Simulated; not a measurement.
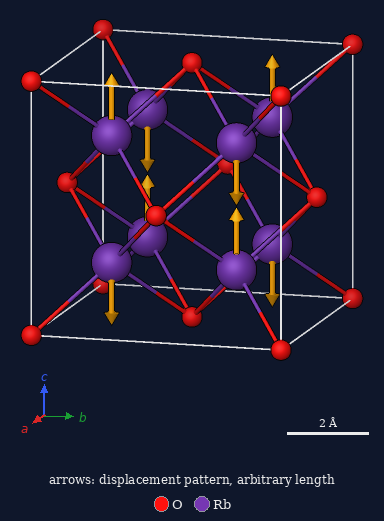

Normal modes of a crystal of Rb2O (a generated structure) at a fixed volume, at the zone centre. The optical levels lie at 126 (×3), 225 (×3) cm⁻¹. One mode is drawn. Displacements are drawn as orange arrows; their common scale and sign are arbitrary. Style: ball-and-stick. Shown: the conventional cell (4 times the calculation's cell), slightly off an axis. Lengths and directions refer to the drawn axes.

These are results of an electronic-structure code, DFT LDA, scalar-relativistic, plane waves, PAW, not measurements. (plane-wave cutoff 420 eV; k-point mesh 8 × 8 × 8; occupations fixed; no spin polarisation)

Frequencies are those without the non-analytic (LO–TO) term.

Question: To which level does it belong?

Answer: The level at 126 cm⁻¹. This is the T₂g mode (triply degenerate; one member of the set is drawn), the lowest optical level, Raman-active by symmetry. The O atoms stay at rest; atoms of one kind move against one another, with no net shift of their sublattice.

Time and hardware: the LDA phonon run behind this took 2.3 min of wall time on one thread (processor not recorded). Launch command: `dft run input.yaml --threads 1 --pin off --max-ram 1228MiB --backend cpu --events-out ev --progress --plain --runs-dir out`. The program was a development build.
